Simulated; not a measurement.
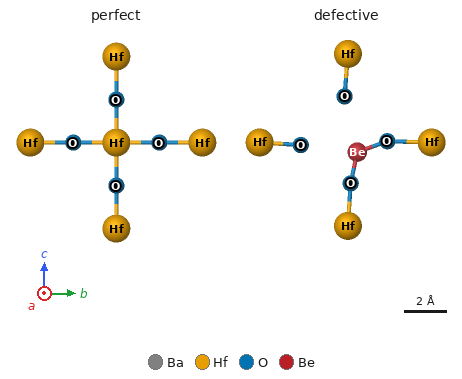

Left: perfect BaHfO$_{3}$. Right: the same region with one point defect, after relaxing the atoms in a supercell of 40 sites. Style: ball-and-stick. Shown: the atoms within 4.6 Å of one point, in a slice 3.4 Å thick across the line of sight, along the a axis.

Method: DFT, PBEsol, PAW, plane waves. (plane-wave cutoff 420 eV; k-point mesh 1 × 1 × 1; mesh shifted by (0.25, 0.25, 0.25); collinear spin) Fermi-Dirac smearing of 0.01 eV. The axes drawn are those of the host's conventional cell.

> What kind of defect was made?

A hafnium atom is replaced by beryllium.

The charge state of the cell is 0.

> What does the relaxation do around it?

In the host the Hf atom has 6 O at 2.08 Å; the Be atom ends with 3 O at 1.59 to 1.62 Å. Of the host's atoms, an oxygen atom moves furthest from its site, by 0.22 Å. The Be atom itself moves 0.83 Å from where it was put. The cell's net moment is 2.00 μB.

Limits of the set-up: the periodic images lie only 8.3 Å apart, so the values are limited by the cell's size.

The PBEsol relaxation behind this (40 atoms in its input) needed 23 s (wall time) on one NVIDIA GB200 GPU, with 8 threads of Arm Neoverse V2. Command: `dft run in.yaml --threads 8 --pin off --max-ram 118750MiB --runs-dir r --events-out ev --progress --plain --backend cuda --devices 0, --max-vram 170GiB`. The machine was shared, and the program was a development build.
